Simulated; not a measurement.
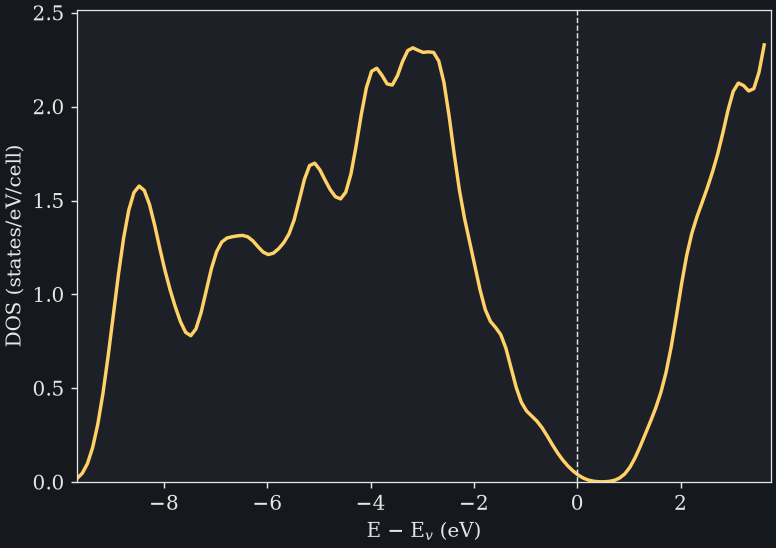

Density of states. Energies are counted from the top of the valence band. The DOS curve is built from the levels of the k mesh with Gaussians 0.55 eV wide, which also blur the band edges; ripples of that width can come from the mesh.

System: wurtzite BP, space group P6_3mc (No. 186), 4 atoms in the cell, relaxed with r2SCAN.

```xyz
4
Lattice="3.1908 0.0000 0.0000 -1.5954 2.7633 0.0000 0.0000 0.0000 5.2954" Properties=species:S:1:pos:R:3 pbc="T T T"
B     0.0000    1.8422    0.0023
B     1.5954    0.9211    2.6500
P     0.0000    1.8422    1.9835
P     1.5954    0.9211    4.6312
```

Computed with an electronic-structure code: PBE, built-in PAW set, no spin polarisation, no spin-orbit coupling, 12×12×6 k mesh, 420 eV cutoff, Fermi-Dirac smearing of 0.02 eV.

> Metal or insulator, going by the density of states?

There is a gap; over the k points computed it is 1.04 eV (indirect; the smallest direct gap on the k mesh is 2.75 eV).

LDA, GGA and most meta-GGA functionals understate gaps. The usual form of BP is zincblende.

The PBE band structure behind this (4 atoms in its input) took 2.4 s of wall time on 2 threads (processor not recorded). Command: `dft run input.yaml --threads 2 --pin off --max-ram 2211MiB --backend cpu --events-out ev --progress --plain --runs-dir out`. The program was a development build.
